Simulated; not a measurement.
System: LuSi$_{2}$Ir$_{2}$.

```cif
data_structure
_symmetry_space_group_name_H-M 'P 1'
_symmetry_Int_Tables_number 1
_cell_length_a 3.9648
_cell_length_b 3.9648
_cell_length_c 9.6165
_cell_angle_alpha 90.000
_cell_angle_beta 90.000
_cell_angle_gamma 90.000
_cell_volume 151.17
loop_
_atom_site_label
_atom_site_type_symbol
_atom_site_fract_x
_atom_site_fract_y
_atom_site_fract_z
_atom_site_occupancy
Lu1 Lu 0.50000 0.00000 0.74812 1
Lu2 Lu 0.00000 0.50000 0.25188 1
Ir1 Ir 0.50000 0.00000 0.36865 1
Ir2 Ir 0.00000 0.50000 0.63135 1
Si1 Si 0.00000 0.00000 0.50000 1
Si2 Si 0.50000 0.50000 0.50000 1
Si3 Si 0.50000 0.00000 0.13292 1
Si4 Si 0.00000 0.50000 0.86708 1
Ir3 Ir 0.00000 0.00000 0.00000 1
Ir4 Ir 0.50000 0.50000 0.00000 1
```

Space group P4/nmm; built by placing these elements on a known structure type; computed pressure about 20 GPa in this cell; computed without spin polarisation.

These are results of DFT, PAW plane waves, PBE, not measurements.

> What can the converged valence pseudo-density and electron localisation function tell about the bonding?

Si–Ir (2.27 Å): the density is about 0.79 e/Å³ at the midpoint; the ELF peaks at about 0.75 in the valence shell of Si, 0.8 Å from its nucleus, and is about 0.50 at the midpoint.
Lu–Ir (3.02 Å): the density is about 0.26 e/Å³ at the midpoint; the ELF is about 0.35 at the midpoint.
Lu–Si (3.03 Å): ρ at the midpoint is about 0.18 e/Å³; the ELF peaks at about 0.55 in the valence shell of Si, 1.0 Å from its nucleus, and drops to about 0.10 between the two atoms; no shared electron pair shows on this line.

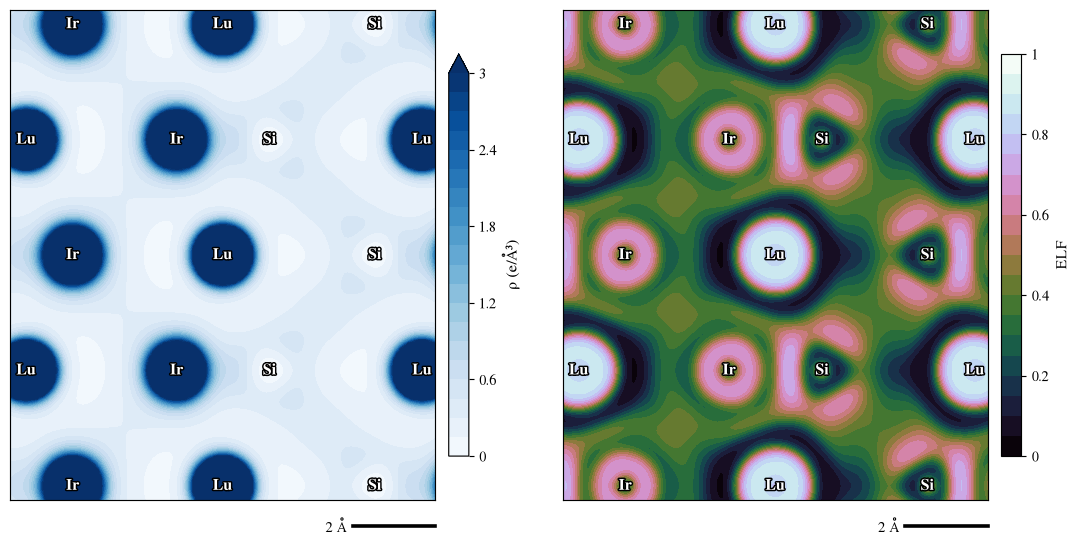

Computed valence pseudo-density and electron localisation function on the (110) plane of the conventional cell, in this order. 

Cost: the run behind this (10 atoms in its input) took 2.4 min of wall time on 2 threads of Arm Neoverse V2, with a peak memory of 0.69 GiB. The command was `dft run input.yaml --threads 2 --pin off --max-ram 2560MiB --backend cpu --events-out ev --progress --plain --runs-dir out`. The host was shared, so the time is rough. The program was a development build.
